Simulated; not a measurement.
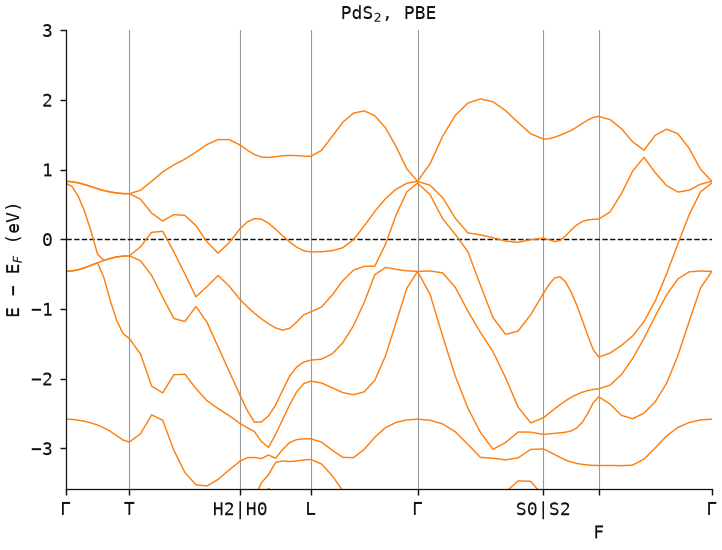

Band structure. Energies are counted from the Fermi level.

Q: What lattice type does the k path imply?

A: A rhombohedral lattice: the path Γ–T–H2|H0–L–Γ–S0|S2–F–Γ runs through the special points of its Brillouin zone.

The material is PdS₂, space group R3m, 3 atoms in the primitive cell, relaxed with r2SCAN+rVV10; a = 3.445 Å, c = 14.678 Å (hexagonal axes).

PBE, built-in PAW set, no spin polarisation, no spin-orbit coupling, 8×8×8 k mesh, 420 eV cutoff, Fermi-Dirac smearing of 0.02 eV.

Q: Metal, semiconductor or insulator?

A: A metal: bands cross the Fermi level along this path.

Q: Which levels at Γ lie nearest to the Fermi level?

A: At Γ the nearest levels lie 0.46 eV below and 0.81 eV above the Fermi level.

The cell was built by a generator and needn't be a form met in nature. Bands are joined in order of energy, so crossings between the computed points show as kinks or gaps. In reduced coordinates of the cell that was run, L is (0.5, 0, 0) and F is (0.5, 0.5, 0).

The PBE band structure behind this (3 atoms in its input) took 13 s of wall time on 2 threads (processor not recorded). Launch command: `dft run input.yaml --threads 2 --pin off --max-ram 2211MiB --backend cpu --events-out ev --progress --plain --runs-dir out`. The program was a development build.
